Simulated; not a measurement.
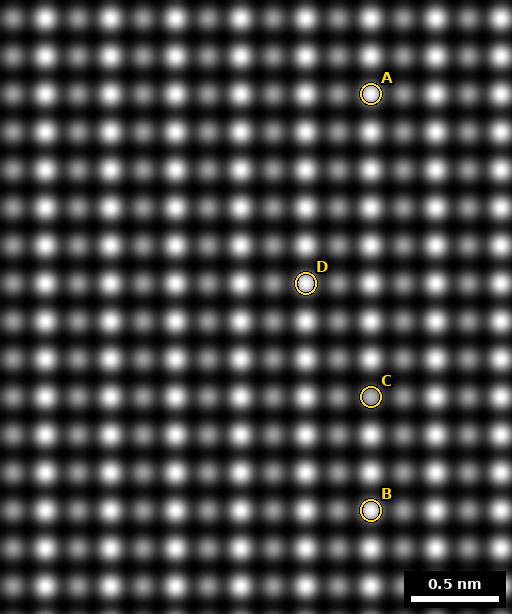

Dark-field STEM-like image of YSb (P6_3/mmc, No. 194) along [210]. Simulation: incoherent imaging, intensity Z^1.7 per atom, probe width 1.17 Å, thin sample. The probe carries 15 % of its weight in a tail 2.5 times as wide.

The sample is 4 repeats (30.2 Å) thick. One point defect was put into the perfect crystal, without relaxing the atoms around it. Brightness is counted from the darkest point of the image. Host structure: the geometry relaxed with DFT PBE, scalar-relativistic, plane waves, PAW; the starting structure was generated, so it need not be a known form of this composition.

Which ringed column holds the defect, and does it scatter more or less than its equals?

C; it scatters less. The column holds 4 atoms (Sb) through the sample, and one Sb atom is missing, so its peak drops to about 75 % of that of its equals.

Time and hardware: the PBE cell relaxation behind this (4 atoms in its input) took 83 s of wall time on one thread of Arm Neoverse V1, with a peak memory of 0.54 GiB. The host was shared, so the time is rough. The program was a development build.
